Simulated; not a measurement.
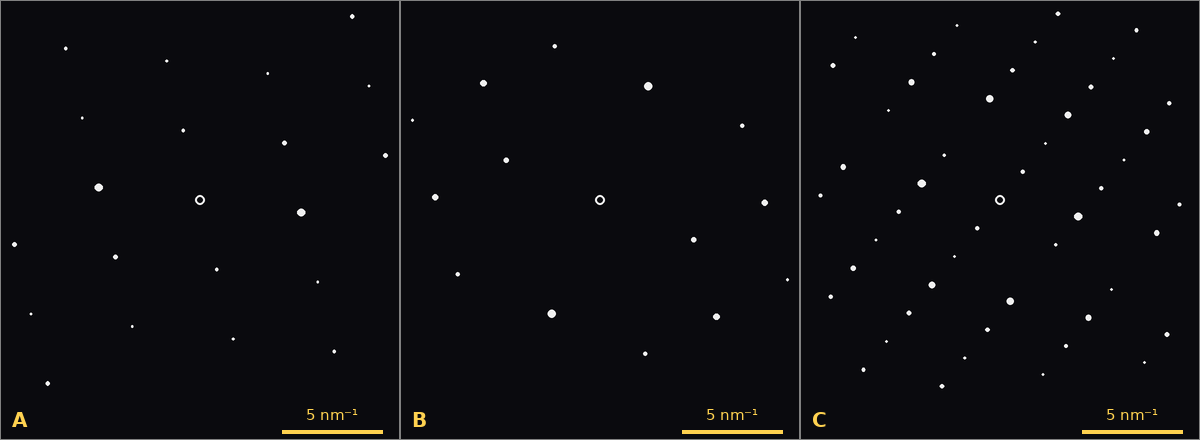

The patterns are kinematic simulations for 120 kV electrons (no multiple scattering; isotropic B = 0.5 Å²).

All three come from As2Ru, space group P-3m1 (No. 164), a = 3.23 Å, c = 5.51 Å (hexagonal axes). Structure: coordinates from a relaxation at fixed volume with DFT PBEsol, scalar-relativistic, plane waves, PAW; the starting structure was generated, so it need not be a known form of this composition.

> Assign the zone axes [100], [201], [211] to A, B and C.

A is [201]: centred rectangular net of 0 1 0 (weak) at d = 2.80 Å and 1 0 -2 at d = 1.96 Å, at 69.5°. B is [211]: centred rectangular net of 0 1 -1 (itself too weak to see) at d = 2.50 Å and -1 1 1 (itself too weak to see) at d = 2.50 Å, at 78.9°. C is [100]: rectangular net of 0 0 1 at d = 5.51 Å and 0 1 0 (weak) at d = 2.80 Å, at 90.0°.

Run time: the PBEsol fixed-volume relaxation behind this (3 atoms in its input) took 9.3 s on 4 threads (processor not recorded). The program was a development build.
